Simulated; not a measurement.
# Al₃Cu₂: what the fields show

```
CELL_PARAMETERS angstrom
3.25633 0.00000 0.00000
0.00000 3.25633 0.00000
0.00000 0.00000 7.71119
ATOMIC_POSITIONS crystal
Al 0.00000 0.00000 0.31875
Al 0.00000 0.00000 0.68125
Al 0.50000 0.50000 0.00000
Cu 0.00000 0.00000 0.00000
Cu 0.50000 0.50000 0.50000
```

Space group P4/mmm; a structure generated by program, which may or may not match a known phase; computed without spin polarisation.

Method: DFT PBE, scalar-relativistic, plane waves, PAW.

The density is the valence pseudo-density of a PAW calculation; it isn't the true density close to the nuclei.

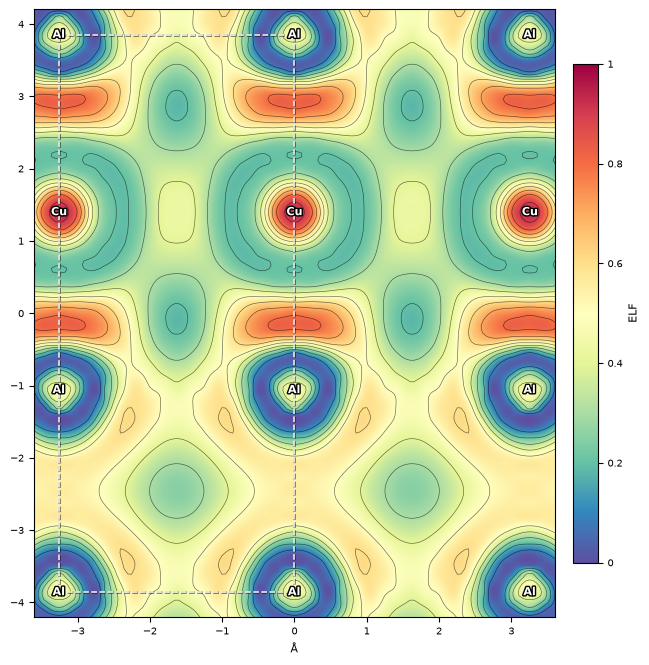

Figure 1. ELF on the (010) plane of the conventional cell.

What do the fields say about this system?

Answer.
- The plane passes through Al and Cu nuclei.
- Al–Al (2.80 Å): the ELF is about 0.55 at the midpoint.
- Al–Cu (2.46 Å): the ELF is about 0.60 at the midpoint.
- The features right at Cu lie inside the PAW spheres, where the map follows smoothed inner orbitals and isn't to be read closely.

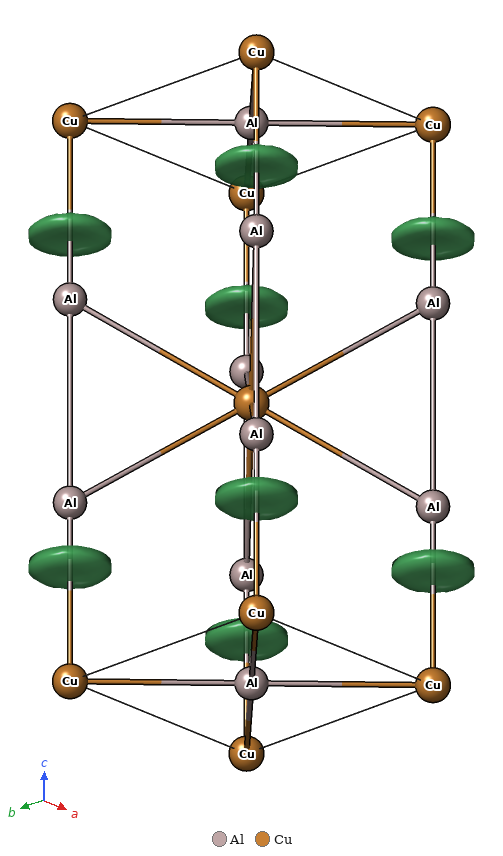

Figure 2. Isosurface of the ELF at 0.75 (green), seen at an oblique angle. Core shells and regions of very low density are left out. Sticks mark near contacts.

What do the ELF domains correspond to?

Answer. The ELF exceeds this value in two lobes of the valence shell of Al pointing towards Cu (polar bonds), counted in one cell of 5 atoms. Regions shared between cells count once. Along the contacts the grid gives the following. Al–Cu (2.30 Å): the ELF peaks at about 0.65 between the atoms.

What Bader charges does the calculation give?

Answer. Electrons move from Al towards Cu. Bader charges: Al +0.86 to +1.57 and Cu −2.22 to −1.07 e.

Does the calculation make it a metal, or give it a gap?

Answer. It has no gap at the Fermi level at this level of theory.

The PBE single point behind this (5 atoms in its input) needed 81 s on one thread of Arm Neoverse V2, with a peak memory of 0.57 GiB. Command: `dft run input.yaml --threads 1 --pin off --max-ram 2560MiB --backend cpu --events-out ev --progress --plain --runs-dir out`. The host was shared with other jobs. The program was a development build.
